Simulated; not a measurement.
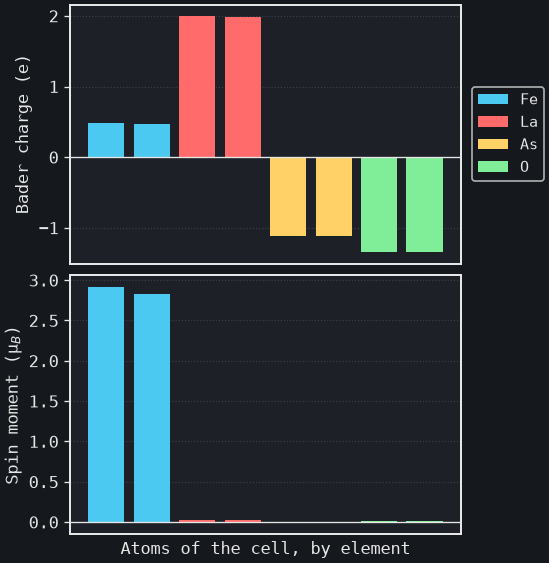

Write a caption with the findings.

Bader charges of the atoms (positive: electrons lost), with their spin moments below. System: LaFeAsO, space group P1 (No. 1), 8 atoms in the cell, a distorted cell. Method: DFT with r2SCAN, PAW plane waves, spin-polarised, 5×5×2 k mesh, Fermi-Dirac smearing of 0.1 eV.

The Bader charges are La +1.99 e, Fe +0.48 e, As −1.12 e and O −1.34 e. Summed over the cell, La gives up most (4.0 e) and O takes most (2.7 e). The largest moments sit on Fe, up to 2.9 μB, all parallel; the cell's net moment is 5.8 μB.

This magnetic state lies 41 meV an atom above the lowest one found.

Timing: the run behind this (8 atoms in its input) took 5.7 min (wall time) on one thread (processor not recorded). The program was a development build.
